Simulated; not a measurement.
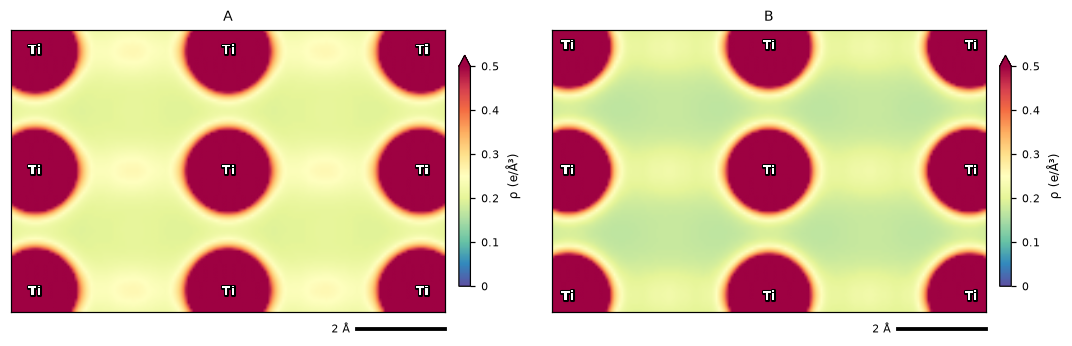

Ti. The valence electron density of two cells that differ in size, on the (100) plane of each (indices in the axes of the calculation cell), at one length scale and on one colour scale; one has 15.2 and the other 17.1 Å³ an atom.

These are results of an electronic-structure code, DFT, LDA (PW92), plane waves (420 eV) with PAW, scalar-relativistic, not measurements.

Core electrons are frozen (PAW), and the valence fields are smoothed inside the atomic spheres.

Which panel shows the smaller cell, and what does the compression change?

Answer. Panel A is the smaller cell, by 11 % in volume. From the larger cell to the smaller, one Ti–Ti contact goes from 2.84 to 2.73 Å, and the density at its midpoint from 0.19 to 0.22 e/Å³; the pressure goes from −9 to 6 GPa.

Cost: of two timed runs behind this (inputs of 3 atoms), the shorter took 3.5 s of wall time and the longer 4 s, on 2 threads (processor not recorded). The program was a development build.
